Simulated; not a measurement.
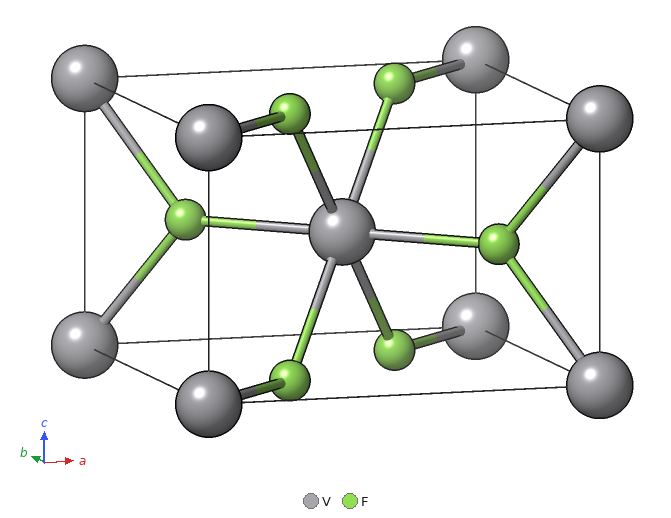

We look at a ball-and-stick model of the crystal slightly off an axis. The conventional unit cell is drawn as a box. Cell: a = 4.91 Å, b = 4.91 Å, c = 3.23 Å, α = 90.00°, β = 90.00°, γ = 90.00°.

Provenance: a generated cell, made by putting these elements into a known structure type (the compound may or may not exist in this form); not relaxed. A calculation with the program used it as input.

> Caption:

The structure is one of VF₂. Space group P4_2/mnm (No. 136), lattice primitive tetragonal. The arrangement is known as rutile. Cell content 2 V, 4 F; Z = 2. V is linked to six F in a distorted octahedral arrangement at about 2.1 Å. The coordination shell of F holds three V at about 2.1 Å. Some metal-metal contacts may not be counted. The bonds build a three-dimensional framework.

Computed with an electronic-structure code, DFT, PAW plane waves, r2SCAN. Settings: a 500 eV plane-wave basis, a 5×5×7 sampling of the Brillouin zone, Fermi-Dirac smearing of 0.013 eV, collinear spins.

> Which atoms carry magnetic moments in this run, and how do they order?

The state reached is ferromagnetic. Sizes: V 2.3 μB; net moment 6.0 μB in the run's cell of 6 atoms.

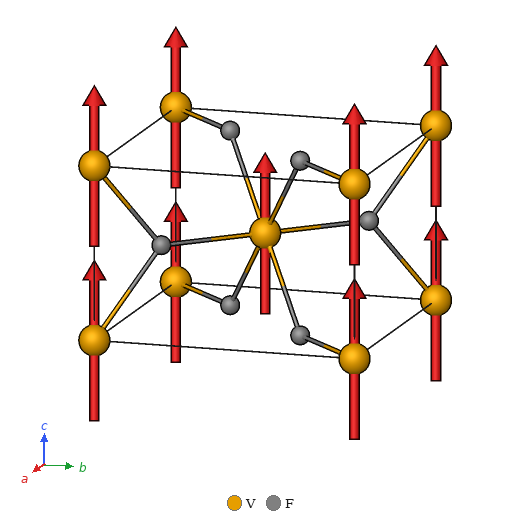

Site moments above 0.25 μB as arrows, small induced ones on non-metal atoms left out (red along the largest or up, blue against, purple across). The run's cell of 6 atoms is drawn.

> Is it conducting or gapped at this level?

A semiconductor at this level, with a gap of 1.44 eV on the k-mesh.

> State the Bader charges by element.

V +1.62 e; F -0.81 e.

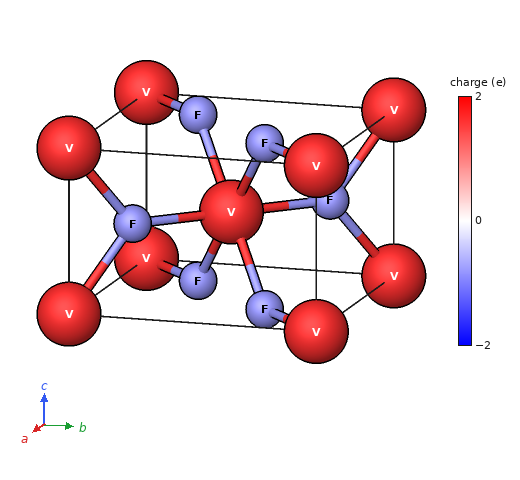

The atoms coloured by those charges. The run's cell of 6 atoms is drawn.

> Are forces and stress small enough to call this relaxed?

No. The largest force is 0.06 eV/Å, on F. The pressure is -4.2 GPa, so the cell would contract.

Time and hardware: the run behind this (6 atoms in its input) needed 45 s (wall time) on one thread (processor not recorded). The program was a development build.
